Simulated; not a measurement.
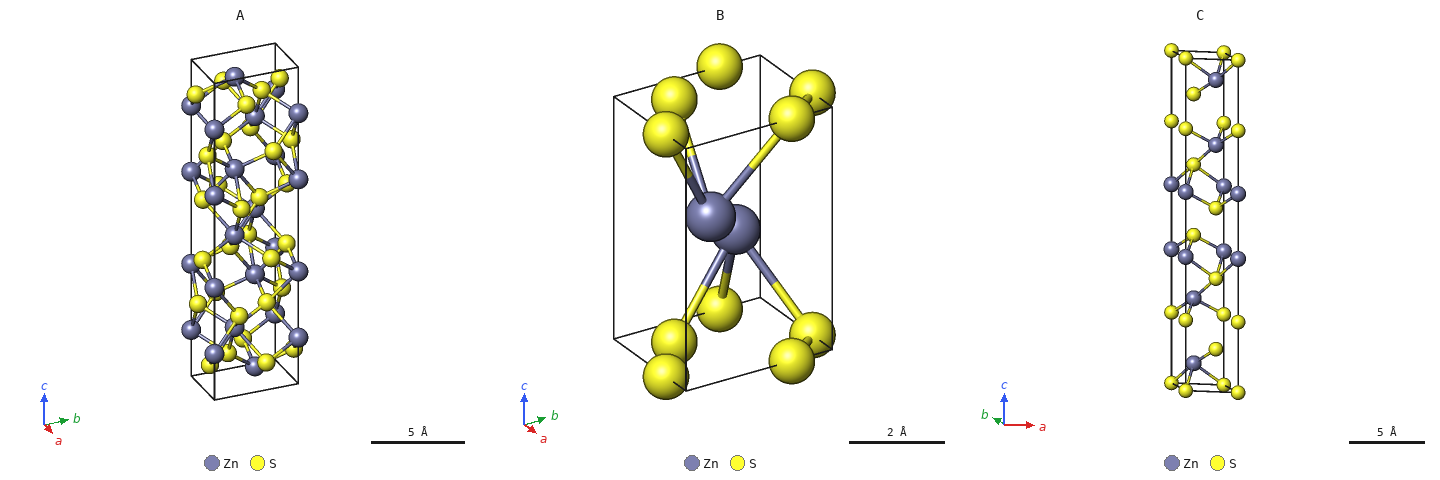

Three structures of Zn$_{2}$S$_{3}$, each relaxed to rest (conventional cells in solid outline, small ones repeated, each panel with its own scale). Method: DFT PBE, scalar-relativistic, plane waves, PAW, without spin polarisation.

What are the structures shown?

A: corundum, R-3c; B: 5 atoms a cell on a primitive hexagonal lattice, P321; C: 15 atoms a cell on a rhombohedral (trigonal R) lattice, R-3m.

Which of these is lowest in energy, and how far above it do the others lie?

C, then A (+38 meV/atom) and B (+588 meV/atom), energies at zero smearing.

Collect the results in a table.

| panel | structure | E − E(lowest) (meV/atom) | volume (Å³/atom) | gap (eV) |
| --- | --- | --- | --- | --- |
| C | R-3m | 0 | 17.3 | metal |
| A | R-3c | 38 | 18.6 | metal |
| B | P321 | 588 | 20.2 | metal |

Some of these may be structure types tried for this composition rather than known phases, and the most stable form need not be among them. Gaps are taken on the k-mesh, the band path or extra points of each run.

Time and hardware: 3 timed runs behind this (PBE cell relaxation; inputs of 5 to 10 atoms) needed 2.1 to 3.3 min of wall time each, on one thread of Arm Neoverse V2. The hosts were shared with other jobs. The program was a development build.
